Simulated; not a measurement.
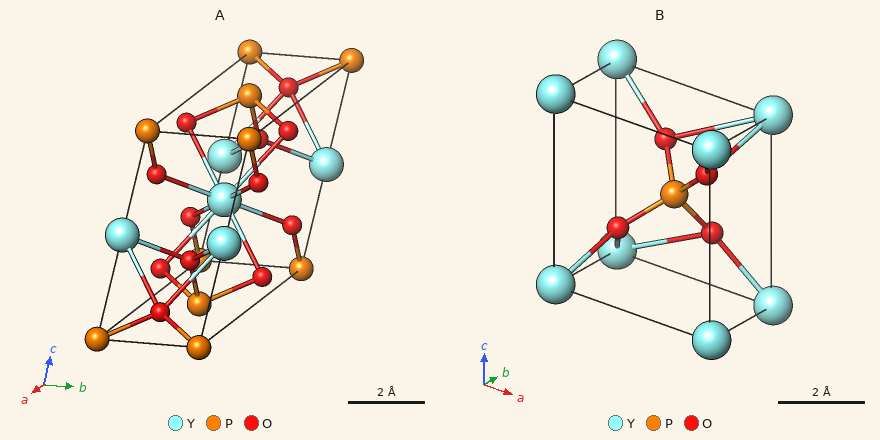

Two structures of YPO4, each relaxed to rest (conventional cells in solid outline, small ones repeated, not to one scale). Method: DFT, PBEsol, plane waves, PAW, without spin polarisation.

What are the two structures?

Answer. A: 12 atoms a cell on a base-centred monoclinic lattice, C2/m. B: 6 atoms a cell on a primitive monoclinic lattice, P2.

Which is the more stable form at this level of theory?

Answer. B is lower, by 561 meV/atom at this level of theory (energies at zero smearing). Volumes: A 9.7, B 11.8 Å³/atom.

One or both may be structure types tried for this composition rather than known phases.

Cost: of two timed runs behind this (PBEsol relaxation; inputs of 6 atoms), the shorter took 2 min of wall time and the longer 2.6 min, on 2 threads of Arm Neoverse V2. The hosts were shared, and the program was a development build.
